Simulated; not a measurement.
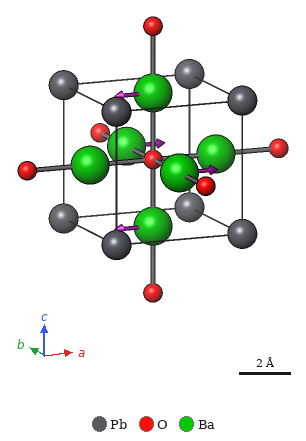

The lowest optical mode of a crystal of Ba3PbO (a generated structure) at a fixed volume, space group Pm-3m (No. 221), at the zone centre. The purple arrows are the displacements of the atoms (eigenvector over the root of the mass), of arbitrary overall length and sign. Style: ball-and-stick. Shown: the cell of the calculation, slightly off an axis.

The calculation used an electronic-structure code, DFT PBE+D3(BJ), scalar-relativistic, plane waves, PAW. Settings: plane-wave cutoff 420 eV; k-point mesh 8 × 8 × 8; occupations fermi dirac; smearing width 0.15 eV; no spin polarisation.

The frequencies depend somewhat on the k-mesh and the smearing.

Question: Is the structure stable against all modes at this point?

Answer: Yes: this softest mode has a real frequency, and so have all others here. That speaks for this wave vector alone: the rest of the zone isn't judged here. This is the T₂u mode (triply degenerate; one member of the set is drawn) at 5.9 meV, the lowest optical level, silent by symmetry (neither infrared- nor Raman-active). The Pb and O atoms stay at rest; atoms of one kind move against one another, with no net shift of their sublattice; the Ba–O bond lengths don't change to first order, so for these it is a bending, tilting or sliding motion.

The PBE+D3(BJ) phonon run behind this needed 97 s on 2 threads of Intel Xeon 6975P-C (Granite Rapids), with a peak memory of 2.8 GiB. The command was `dft run input.yaml --threads 2 --pin off --max-ram 5120MiB --backend cpu --events-out ev --progress --plain --runs-dir out`. The host was shared, so the time is rough. The program was a development build.
